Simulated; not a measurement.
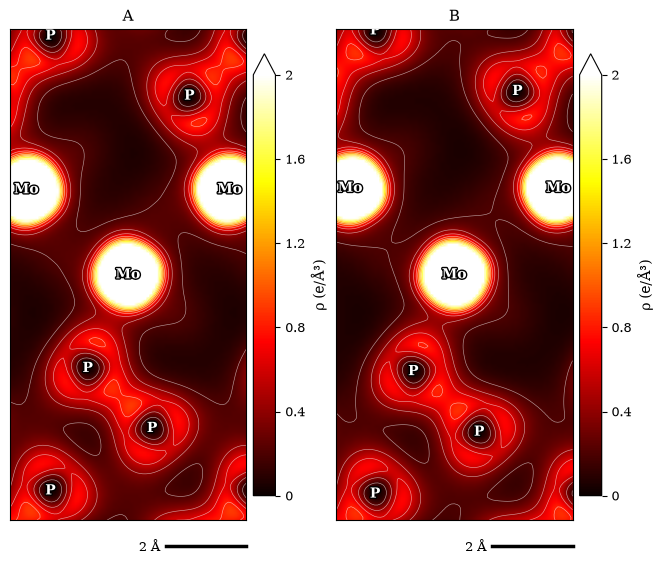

MoP2. The valence pseudo-density of two cells that differ in size, on the (110) plane of each (indices in the axes of the calculation cell), at one length scale and on one colour scale; one has 15.3 and the other 16.3 Å³ an atom.

Theory: DFT PBE, scalar-relativistic, plane waves, PAW.

In a PAW calculation such maps are meaningful between the atoms, not at the nuclei.

The larger cell:

```
Mo P
1.0
     1.63749   -5.76253    0.00000
     1.63749    5.76253    0.00000
     0.00000    0.00000    5.17842
Mo P
2 4
Direct
  0.40655 0.59345 0.99762
  0.59345 0.40655 0.49762
  0.06684 0.93316 0.11789
  0.93316 0.06684 0.61789
  0.19757 0.80243 0.80148
  0.80243 0.19757 0.30148
```

The smaller cell: a = 5.880 Å, b = 5.880 Å, c = 5.059 Å, α = 90.00°, β = 90.00°, γ = 148.46°.

Which panel shows the smaller cell, and what does the compression change?

Answer. Panel A is the smaller cell, by 6 % in volume. From the larger cell to the smaller, one Mo–P contact goes from 2.61 to 2.53 Å, and the density at its midpoint from 0.42 to 0.48 e/Å³; P–P goes from 2.23 to 2.19 Å, and the density at its midpoint from 0.76 to 0.81 e/Å³; the pressure goes from −13 to −4.8 GPa.

Of two timed runs behind this (PBE fixed-volume relaxation; inputs of 6 atoms), the shorter took 2.8 min of wall time and the longer 3 min, on one thread of Intel Xeon at 2.7 GHz. Launch command: `dft run input.yaml --threads 1 --pin off --max-ram 2560MiB --backend cpu --events-out ev --progress --plain --runs-dir out`. The hosts were shared, so the times are rough. The program was a development build.
